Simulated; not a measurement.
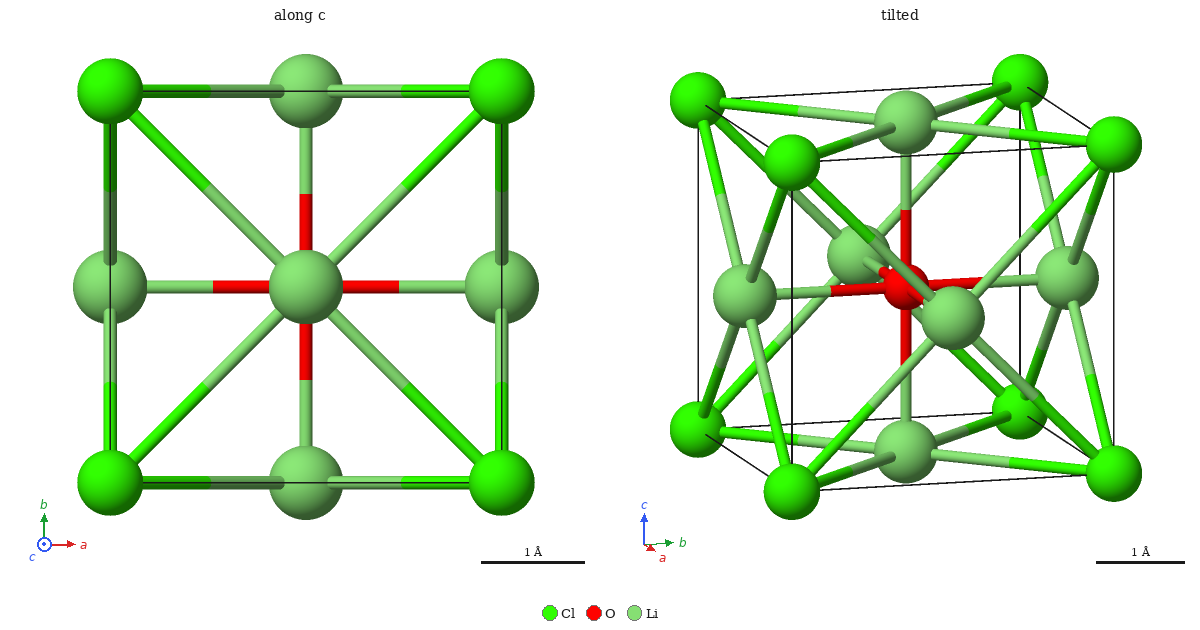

We look at a ball-and-stick model of the crystal along the c axis and slightly off an axis. The lines enclose the conventional unit cell; boundary atoms appear with their images.

Li3ClO, space group Pm-3m (No. 221), a = 3.84 Å, b = 3.84 Å, c = 3.84 Å, α = 90.00°, β = 90.00°, γ = 90.00°.

Computational set-up: DFT, r2SCAN+rVV10, plane waves, PAW, cutoff 500 eV, an 8×8×8 mesh of k-points, Fermi-Dirac smearing of 0.03 eV, no spin polarisation.

Does it come out as a metal, or with a gap?

Answer. An insulator at this level, with a gap of 5.56 eV, direct.

Would the cell expand or shrink if it could?

Answer. The computed pressure is 0.0 GPa, close to zero.

Its origin is a structure type filled with these elements by a generator (whether the compound takes this form wasn't checked). Earlier steps of the study may have refined or changed the cell and positions. It was run through an electronic-structure code as a DFT input.

Run time: a run of the r2SCAN+rVV10 single point behind this (5 atoms in its input) took 3.4 s of wall time on 2 threads of AMD EPYC 7R13 (Zen 3), with a peak memory of 0.62 GiB. The host was shared with other jobs. The program was a development build.
